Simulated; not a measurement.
# Ga2O3: what the fields show

```yaml
crystal:
  lattice:
    - [5.00766, 0.00000, 0.00000]
    - [0.00000, 8.59707, 0.00000]
    - [0.00000, 0.00000, 9.19269]
  atoms:
    - { symbol: Ga, position: [0.18724, 0.33821, 0.02993] }
    - { symbol: Ga, position: [0.81276, 0.66179, 0.52993] }
    - { symbol: Ga, position: [0.31276, 0.83821, 0.52993] }
    - { symbol: Ga, position: [0.68724, 0.16179, 0.02993] }
    - { symbol: Ga, position: [0.67863, 0.53147, 0.04306] }
    - { symbol: Ga, position: [0.32137, 0.46853, 0.54306] }
    - { symbol: Ga, position: [0.82137, 0.03147, 0.54306] }
    - { symbol: Ga, position: [0.17863, 0.96853, 0.04306] }
    - { symbol: Ga, position: [0.19201, 0.65072, 0.25217] }
    - { symbol: Ga, position: [0.80799, 0.34928, 0.75217] }
    - { symbol: Ga, position: [0.30799, 0.15072, 0.75217] }
    - { symbol: Ga, position: [0.69201, 0.84928, 0.25217] }
    - { symbol: Ga, position: [0.17899, 0.65157, 0.84106] }
    - { symbol: Ga, position: [0.82101, 0.34843, 0.34106] }
    - { symbol: Ga, position: [0.32101, 0.15157, 0.34106] }
    - { symbol: Ga, position: [0.67899, 0.84843, 0.84106] }
    - { symbol: O, position: [0.34917, 0.49769, 0.13587] }
    - { symbol: O, position: [0.65083, 0.50231, 0.63587] }
    - { symbol: O, position: [0.15083, 0.99769, 0.63587] }
    - { symbol: O, position: [0.84917, 0.00231, 0.13587] }
    - { symbol: O, position: [0.97763, 0.48765, 0.90587] }
    - { symbol: O, position: [0.02237, 0.51235, 0.40587] }
    - { symbol: O, position: [0.52237, 0.98765, 0.40587] }
    - { symbol: O, position: [0.47763, 0.01235, 0.90587] }
    - { symbol: O, position: [0.34585, 0.15898, 0.14093] }
    - { symbol: O, position: [0.65415, 0.84102, 0.64093] }
    - { symbol: O, position: [0.15415, 0.65898, 0.64093] }
    - { symbol: O, position: [0.84585, 0.34102, 0.14093] }
    - { symbol: O, position: [0.84935, 0.67092, 0.16766] }
    - { symbol: O, position: [0.15065, 0.32908, 0.66766] }
    - { symbol: O, position: [0.65065, 0.17092, 0.66766] }
    - { symbol: O, position: [0.34935, 0.82908, 0.16766] }
    - { symbol: O, position: [0.97288, 0.82518, 0.41204] }
    - { symbol: O, position: [0.02712, 0.17482, 0.91204] }
    - { symbol: O, position: [0.52712, 0.32518, 0.91204] }
    - { symbol: O, position: [0.47288, 0.67482, 0.41204] }
    - { symbol: O, position: [0.52175, 0.66708, 0.90071] }
    - { symbol: O, position: [0.47825, 0.33292, 0.40071] }
    - { symbol: O, position: [0.97825, 0.16708, 0.40071] }
    - { symbol: O, position: [0.02175, 0.83292, 0.90071] }
```

Space group Pna2₁.

These are results of DFT LDA, scalar-relativistic, plane waves, PAW, not measurements.

The density is the valence pseudo-density of a PAW calculation; it isn't the true density close to the nuclei.

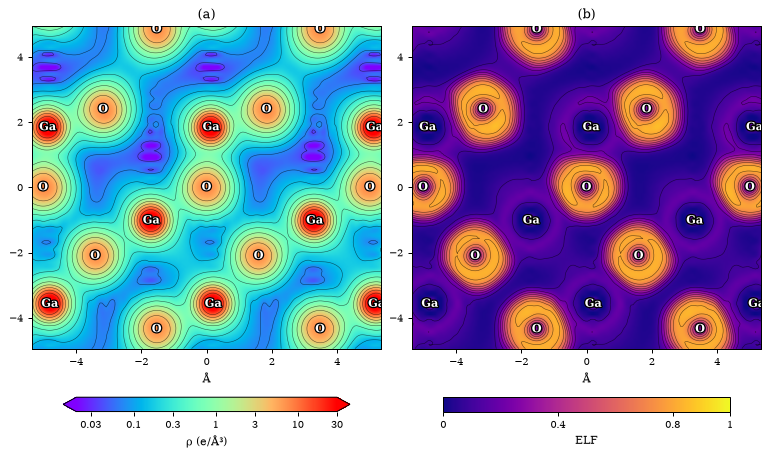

Figure 1. (a) valence pseudo-density; (b) electron localisation function on the (010) plane of the conventional cell.

Question: Interpret the plot.

Answer:
- The section cuts through Ga and O sites.
- Ga–O (1.81 Å): the density is about 0.92 e/Å³ at the midpoint; the ELF peaks at about 0.80 in the valence shell of O, 0.6 Å from its nucleus, and is about 0.40 at the midpoint.
- Ga–O (1.89 Å): ρ at the midpoint is about 0.76 e/Å³; the ELF peaks at about 0.85 in the valence shell of O, 0.6 Å from its nucleus, and is about 0.35 at the midpoint.
- Ga–O (1.99 Å): the density is about 0.6 e/Å³ at the midpoint; the ELF peaks at about 0.85 in the valence shell of O, 0.6 Å from its nucleus, and is about 0.30 at the midpoint.
- Ga–O (2.02 Å): ρ at the midpoint is about 0.56 e/Å³; the ELF peaks at about 0.80 in the valence shell of O, 0.6 Å from its nucleus, and is about 0.30 at the midpoint (no shared electron pair shows on this line).
- The density dies away to nearly zero in the voids.

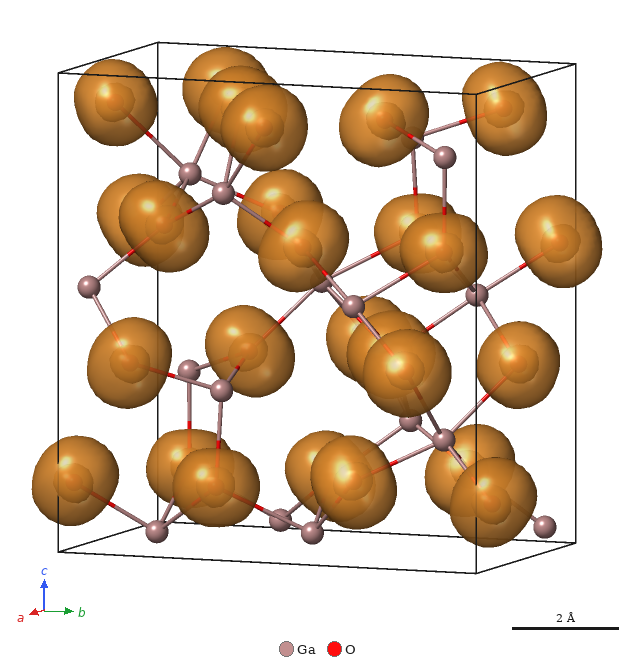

Figure 2. Isosurface of the ELF at 0.7 (orange), seen slightly off an axis. Core shells and regions of very low density are left out. Sticks mark near contacts.

Question: What do the ELF domains correspond to?

Answer: The surface consists of 24 regions wrapped around O (the valence shell of each), counted in one cell of 40 atoms. Any copies at cell faces, edges or corners count once. Along the contacts the grid gives the following. Ga–O (1.87 Å): the ELF peaks at about 0.80 in the valence shell of O, 0.6 Å from its nucleus, and is about 0.40 at the midpoint.

Question: Metal or insulator at this level of theory?

Answer: It is gapped, with a Kohn–Sham gap of 2.6 eV at the computed k-points, an upper bound to the gap of this method.

A run of the LDA cell relaxation behind this (40 atoms in its input) took 14 min of wall time on 8 threads of Arm Neoverse V1, with a peak memory of 4.8 GiB. Command: `dft run input.yaml --threads 8 --pin off --max-ram 22528MiB --backend cpu --events-out ev --progress --plain --runs-dir out`. The host was shared with other jobs. The program was a development build.
